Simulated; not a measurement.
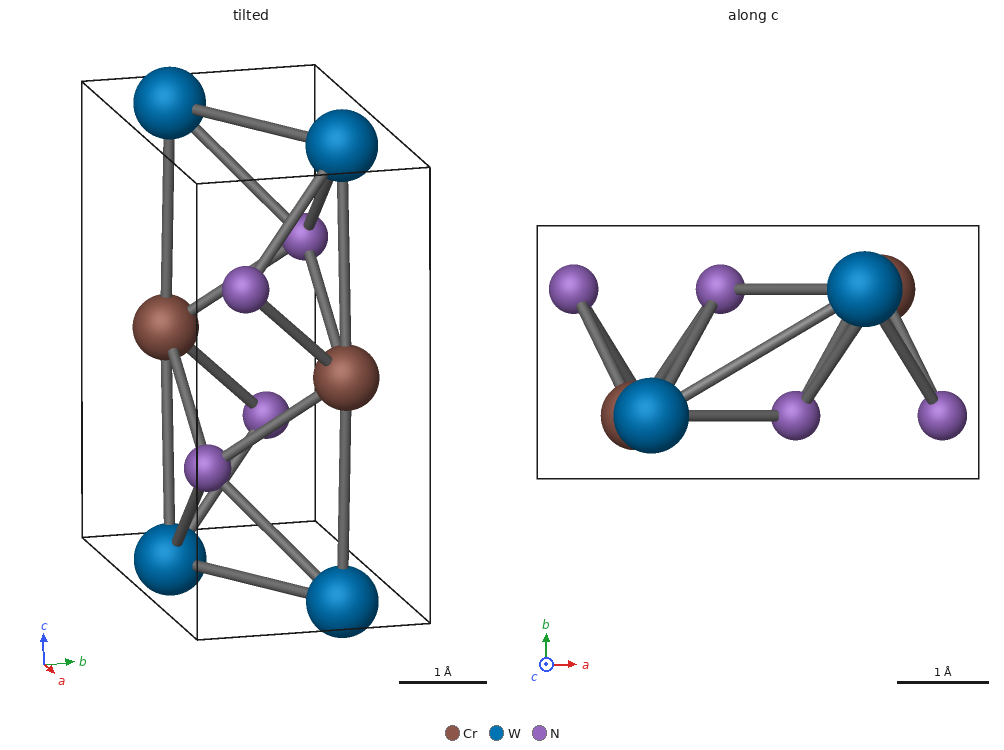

Drawn in the ball-and-stick manner and seen slightly off an axis and along the c axis. The lines enclose the conventional unit cell; boundary atoms appear with their images. Cell: a = 4.88 Å, b = 2.80 Å, c = 5.43 Å, α = 90.00°, β = 90.22°, γ = 90.00°.

Source of the structure: a structure type filled with these elements by a generator (whether the compound takes this form wasn't checked). Earlier steps of the study, as a rule a relaxation of our own, may have changed the cell and positions, so they can lie some per cent off the listed ones. A calculation with the program used it as input.

### Give a description of the structure.

The stoichiometry is CrWN2. It is primitive monoclinic, space group P2_1/m (No. 11). It has 8 atoms to the cell (2 Cr, 2 W, 4 N).

Method: DFT PBE, scalar-relativistic, plane waves, PAW; 420 eV cutoff, k-points about 0.16 Å⁻¹ apart, Gaussian smearing of 0.1 eV, no spin polarisation (a spin-restricted run, not always the ground state).

### What is the electronic character?

No gap: in this calculation bands cross the Fermi level.

### How are the electrons shared out in a Bader analysis?

Cr +1.36 e; W +1.52 e; N -1.44 e.

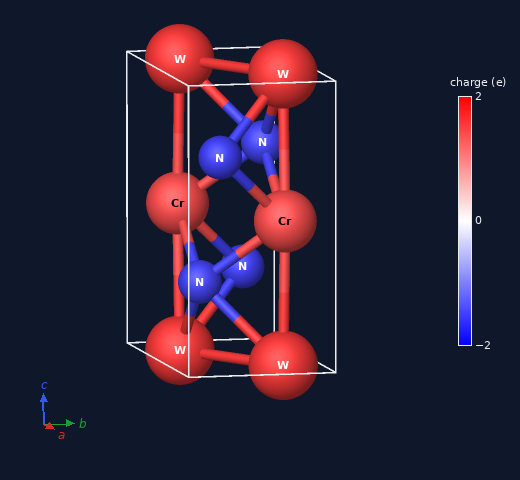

The atoms coloured by those charges. The run's cell of 8 atoms is drawn, so axes and origin can differ from the first picture.

### Does this geometry sit at a stationary point of the energy?

Yes. The largest force is 0.01 eV/Å. The pressure is 0.0 GPa, close to zero.

The PBE single point behind this (8 atoms in its input) needed 1.9 min of wall time on 4 threads of Arm Neoverse N1, with a peak memory of 1.5 GiB. Launch command: `dft run input.yaml --threads 4 --pin off --max-ram 8192MiB --backend cpu --events-out ev --progress --plain --runs-dir out`. The host was shared, so the time is rough. The program was a development build.
